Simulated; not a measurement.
SnO2: band-structure calculation

- system: SnO2 (P-3m1, 3 atoms in the cell)
- method: DFT PBE, scalar-relativistic, plane waves, PAW, no spin polarisation

The structure was made by a generator, so it may or may not be a known phase. Figures and captions count atoms from 1; the log counts them from 0 in places.

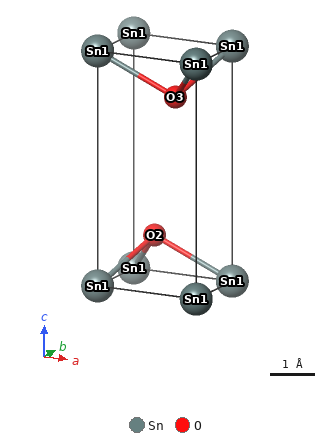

**Figure 1.** The structure as given in the input (ball-and-stick view of the cell of the calculation, seen slightly off an axis; atoms are numbered from 1 in the order of the input). An atom can appear more than once, as a periodic image. Near neighbours in the periodic cell (some may lie outside the picture): Sn has 6 O at 2.12 Å; O has 3 Sn at 2.12 Å.

### Results in brief

- outcome: converged
- space group (tolerance 0.01 Å): P-3m1 (164)
- electrons treated: 26
- free energy: −7158.5270 eV
- Fermi energy: 5.374 eV
- gap on the k-point mesh: 2.30 eV
- gap on the band path: 2.29 eV
- pressure: 0.02 GPa
- largest force (length of the vector): 0.001 eV/Å
- hardware: 1 thread of Arm Neoverse V2, 24 GiB of memory available, shared host
- wall time: 34 s
- peak memory: 0.41 GiB

### Input
```yaml
crystal:
  lattice:
    - [3.2277956369, 0.0, 0.0]
    - [-1.6138978184, 2.7953530198, 0.0]
    - [0.0, 0.0, 5.4898740324]
  atoms:
    - { symbol: Sn, position: [0.0, 0.0, 0.0] }
    - { symbol: O, position: [0.3333333333, 0.6666666667, 0.1842883234] }
    - { symbol: O, position: [0.6666666667, 0.3333333333, 0.8157116766] }
basis:
  ecutwfc: 420
kpoints:
  mp_grid: { grid: [12, 12, 6] }
  band_path:
    path:
      - [[0.0, 0.0, 0.0], [0.5, 0.0, 0.0], [0.33333333, 0.33333333, 0.0], [0.0, 0.0, 0.0], [0.0, 0.0, 0.5], [0.5, 0.0, 0.5], [0.33333333, 0.33333333, 0.5], [0.0, 0.0, 0.5]]
      - [[0.5, 0.0, 0.5], [0.5, 0.0, 0.0]]
      - [[0.33333333, 0.33333333, 0.5], [0.33333333, 0.33333333, 0.0]]
    npoints: 14
hamiltonian:
  xc: pbe
scf:
  occupations: { method: gaussian, width: 0.02 }
  n_extra_bands: 7
output:
  forces: true
  stress: true
  eigenvalues: true
  populations: true
  dos: { projected: true, de: 0.02, nscf_kmesh: { grid: [18, 18, 9] } }
  bader: true
  write_density: true
  write_potential: true
  elf: true
  volumetric_format: npy
```

Command:
```bash
dft run input.yaml --threads 1 --pin off --max-ram 2560MiB --backend cpu --events-out ev --progress --plain --runs-dir out
```

### Output
```
scf.n_extra_bands = 7 over 13 filled bands (N_el = 26.0): the run solves 20 bands
Engine: dft, aarch64-unknown-linux-gnu
Pseudopotentials: kind: paw
Pseudopotential: Sn, paw, valence charge 14, recommended cutoff 420 eV (normal), Sn.paw
Pseudopotential: O, paw, valence charge 6, recommended cutoff 420 eV (normal), O.paw
Functional definition: PBE
  parameter kappa = 0.804
  parameter beta = 0.06672455060314922
  exchange = pbe_x(kappa = kappa, mu = beta*pi^2/3)
  correlation = pbe_c(beta = beta)
Crystal: 3 atoms, lattice volume = 49.534 Å³
Basis set: ecut = 420 eV, 979 PW (Γ), exchange–correlation on 48×48×80 points (8 copies of the dense FFT grid, shifted against one another)
Bands: 20, of which v1, the nominal top of the filled ones, is band 13 counted from 1 (12 counted from 0)
Symmetry: 12 space group operations
Space group: P-3m1 (ITA 164), of the structure as read, at distance tolerance 3.7e-5 Å
k-points: 100 of 864
Non-local potential: Sn, projectors of the file, l = 0: 2, l = 1: 2, l = 2: 2, l = 3: 2
Non-local potential: O, projectors of the file, l = 0: 2, l = 1: 2, l = 2: 1
PAW form: soft (Blöchl's): semilocal exchange-correlation on the pseudo side does not see the compensation charge
PAW one-centre angular grid: Sn, 590 points (default); XC on 64 Gauss nodes
PAW one-centre angular grid: O, 110 points (default); XC on 64 Gauss nodes
Initial density: superposition of atomic densities (neutral atoms: chi_scale 0, normalization atom), corrected by the library's trained network
Initial wavefunctions: pseudopotential atomic-orbital guess
Functional: x = pbe(κ = 0.804, μ = 0.2195149727645171), c = pbe(β = 0.06672455060314922)
SCF iter   1: F=—  HF=-7158.527210 eV  |F-HF|=—  |Δ(HF+E_count)|=         —  Δρ=2.33e-3  dr2=1.68e-3  ethr=1.77e-3  ⟨swp⟩=6.2  Hψ=10825  notcnv=0
preconditioner: auto → none  [insulator: Δε(μ)=2.300 eV  Ē_g=21.683 eV  σ=0.020 eV  W_gap=1.00  n_scr=10 (ndim 8)  ℏωp=26.9 eV  f_vac=0.265  D(μ)=0.00/eV (n_scr^D=0)  ε∞_Penn≈2.5]
SCF iter   2: F=—  HF=-7158.526831 eV  |F-HF|=—  |Δ(HF+E_count)|=   3.79e-4  Δρ=1.07e-3  dr2=1.74e-4  ethr=6.47e-6  ⟨swp⟩=2.0  Hψ=4644  notcnv=0  defer=147
SCF iter   3: F=—  HF=-7158.526966 eV  |F-HF|=—  |Δ(HF+E_count)|=   1.35e-4  Δρ=3.81e-4  dr2=3.69e-5  ethr=6.70e-7  ⟨swp⟩=2.0  Hψ=3399  notcnv=0  defer=147
SCF iter   4: F=—  HF=-7158.527016 eV  |F-HF|=—  |Δ(HF+E_count)|=   4.96e-5  Δρ=2.12e-4  dr2=1.53e-5  ethr=1.42e-7  ⟨swp⟩=2.0  Hψ=2595  notcnv=0  defer=147
SCF iter   5: F=—  HF=-7158.527015 eV  |F-HF|=—  |Δ(HF+E_count)|=   1.11e-6  Δρ=3.51e-5  dr2=3.17e-7  ethr=5.90e-8  ⟨swp⟩=2.0  Hψ=2376  notcnv=0  defer=147
SCF iter   6: F=-7158.527015 eV  HF=-7158.527015 eV  |F-HF|=1.13e-8  |Δ(HF+E_count)|=   5.36e-7  Δρ=6.51e-6  dr2=9.75e-9  ethr=3.85e-10  ⟨swp⟩=13.2  Hψ=15038  notcnv=0
SCF 1 converged in 6 iterations: F = -7158.527015 eV  dr2 = 9.75e-9
  greatest PAW one-centre occupation: 0.996 electrons in one spin orbital (limit 2), on the Sn atom at site 0 (counted from 0), in its partial waves of l = 2
NSCF: frozen V_eff on 129 k-points
NSCF: frozen V_eff on 293 k-points
SCF converged after 6 iterations
Free energy (F): -7158.527015 eV
Harris-Foulkes:  -7158.527015 eV  (|F-HF|=1.13e-8)
Internal energy: -7158.527015 eV  (E = F + TS)
E sigma→0 (E₀):  -7158.527015 eV
Fermi energy:    5.373558 eV
--- Per-component energies (eV) ---
  E_band       = -178.245273
  E_kinetic    = 537.629617
  E_local      = -2548.517560  (includes V_loc(G=0)·N_el)
  E_nonlocal   = 66.360408
  E_hartree    = 1244.758052
  E_xc         = -526.993416
  E_vxc        = -281.137666  (∫ρ·V_xc dr)
  E_paw        = -4462.353008  (= ΣΔE_a)
  E_vpaw       = -442.101724  (= ΣTr[D̂ρ^β])
  E_aug_tail   = 0.004817  (compensation charges beyond the density's cutoff)
  E_ewald      = -1469.415924
  E_smearing   = -0.000000  (= −TS)
  E_closure    = -0.000000  (closes the sum)
  Σ components = -7158.527015   (vs F -7158.527015, Δ=0.00e0)
--- Forces (eV/Å), atoms counted from 1 ---
  atom   1  Sn     0.00000000     0.00000000     0.00000000
  atom   2  O     -0.00000000    -0.00000000    -0.00069919
  atom   3  O      0.00000000     0.00000000     0.00069919
  max |Σ_I F_I| component: 9.25e-18 eV/Å
--- Stress (GPa, compression-positive) ---
        0.018387       0.000000       0.000000
        0.000000       0.018387       0.000000
        0.000000       0.000000       0.022208
  P = ⅓ Tr σ = 0.0197 GPa (0.197 kbar)
--- Band table (eV; the first three rows and the last of 100) ---
  k-point 0: bands = ["-15.6619", "-15.4568", "-15.4568", "-15.2687", "-15.2687", "-13.5571", "-11.8473", "0.5856", "3.0543", "3.0543", "3.4819", "3.4819", "3.8971", "6.5237", "10.1164", "14.2639", "15.5359", "15.5359", "20.7785", "21.7573"]
  k-point 1: bands = ["-15.6618", "-15.4568", "-15.4568", "-15.2687", "-15.2687", "-13.5528", "-11.8541", "0.6226", "3.0530", "3.0530", "3.4843", "3.4843", "3.7644", "6.6920", "10.0634", "14.2895", "15.5325", "15.5325", "20.6319", "21.6852"]
  k-point 2: bands = ["-15.6617", "-15.4568", "-15.4568", "-15.2687", "-15.2687", "-13.5439", "-11.8680", "0.7015", "3.0494", "3.0494", "3.4883", "3.4883", "3.5225", "7.0146", "9.9419", "14.3521", "15.5250", "15.5250", "20.1446", "21.5511"]
  k-point 99: bands = ["-15.8750", "-15.8750", "-15.2910", "-15.2910", "-15.2670", "-11.3086", "-11.3086", "-2.0824", "0.6865", "0.6865", "1.6484", "4.1249", "4.1249", "10.4443", "13.6936", "14.5320", "14.5320", "17.0235", "17.0235", "19.5141"]
--- Löwdin populations: 3 sites ---
  site symbol       q [e]
     0     Sn     12.3172
     1      O      6.7691
     2      O      6.7691
  spilling = 0.005561 (of n_electrons = 26.000000)
--- Bader charges: 3 sites ---
  site symbol  charge [e]  shift [e]
     0     Sn      2.3598     0.0121
     1      O     -1.1799     0.0061
     2      O     -1.1799     0.0061
  estimated error of the sums over rays = 2.3e-4 e
```

### File bader_charges.tsv
```
# site	symbol	x_ang	y_ang	z_ang	partial_charge_e	electrons	volume_ang3	relative_density_drop	shared_charge_e	partial_wave_shift_e
# quadrature_error_electrons = 2.3e-4
0	Sn	0.0000	0.0000	0.0000	2.35975	47.64025	11.63	-	2.35975	0.01210
1	O	0.0000	1.8636	1.0117	-1.17987	9.17987	17.29	-	-1.17987	0.00605
2	O	1.6139	0.9318	4.4782	-1.17988	9.17988	17.29	-	-1.17988	0.00605
```

### File populations.tsv
```
# site	symbol	l	j	q
# orbitals = lowdin
# n_electrons = 26.000000
# spilling = 0.005561
0	Sn	0_5S	-	0.936057
0	Sn	1_5P	-	1.386227
0	Sn	2_4D	-	9.994965
1	O	0_2S	-	1.775550
1	O	1_2P	-	4.993530
2	O	0_2S	-	1.775550
2	O	1_2P	-	4.993530
```

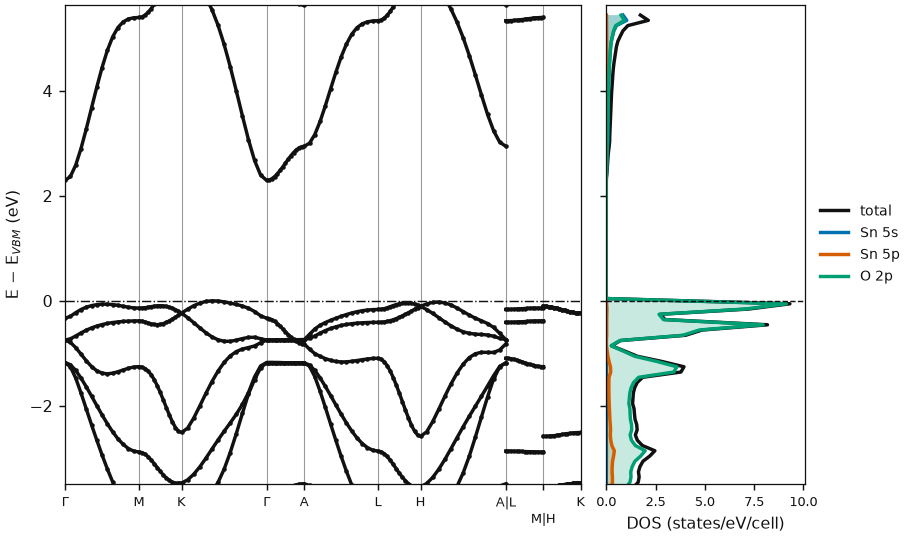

**Figure 2.** Band structure along Γ–M–K–Γ–A–L–H–A|L–M|H–K and density of states (projected on Löwdin-orthogonalised atomic shells), with energies from the valence-band top. There is a gap of 2.29 eV on this path, indirect, from between K and Γ to Γ.

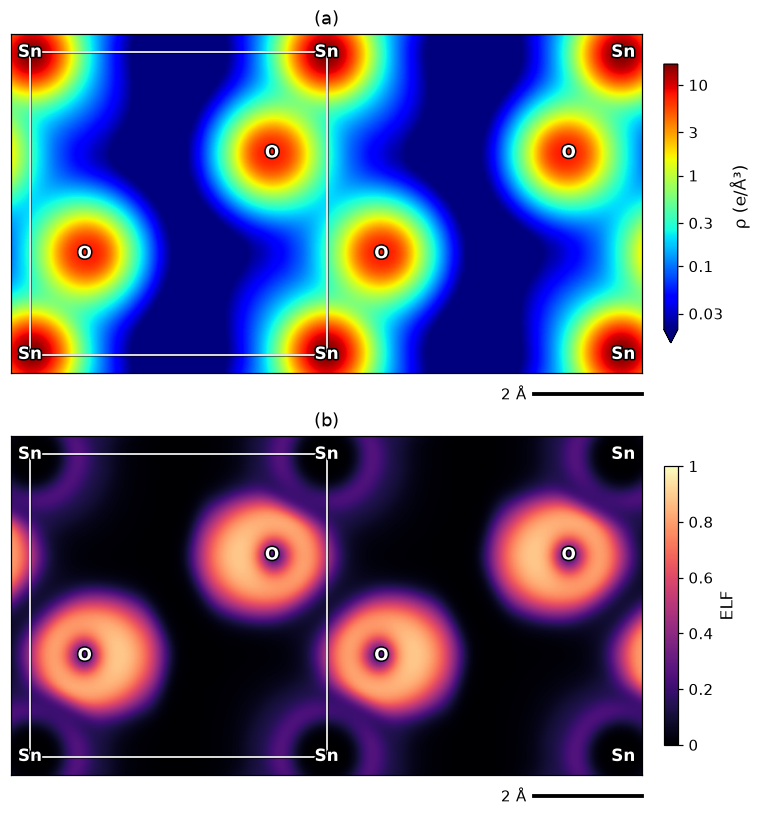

**Figure 3.** (a) valence charge density (pseudo); (b) ELF on the (110) plane of the conventional cell. The section cuts through Sn and O sites. Sn–O (2.12 Å): ρ is about 0.6 e/Å³ halfway; the ELF is about 0.25 at the midpoint. Away from the nuclei the density in this plane falls to 0.003 e/Å³ at its lowest. The plotted fields are those of the smooth pseudo-waves, so they aren't physical inside the PAW spheres.

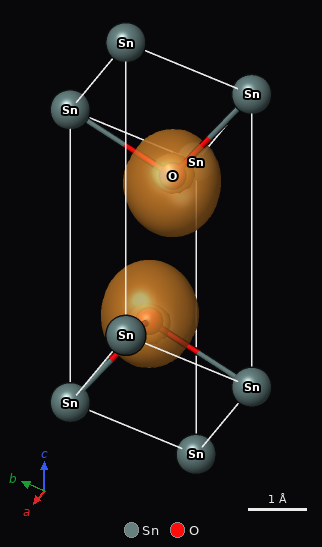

**Figure 4.** Isosurface of the electron localisation function at 0.7 (orange), seen at an oblique angle. Core shells and regions of very low density are left out. Sticks mark near contacts. The outline is the cell set on symmetry axes. Values along some short contacts: Sn–O (2.12 Å): the ELF is about 0.25 at the midpoint.

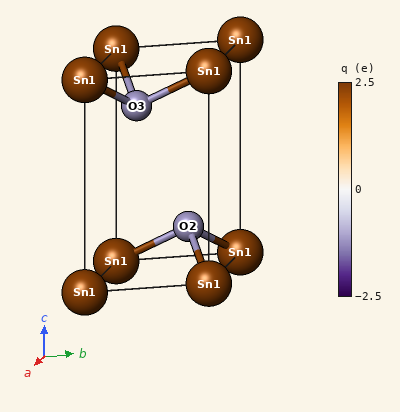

**Figure 5.** Bader charges, as the colour of each atom (ball-and-stick view of the cell of the calculation, seen slightly off an axis; atoms are numbered from 1 in the order of the input). By element: Sn +2.36 and O −1.18 e.
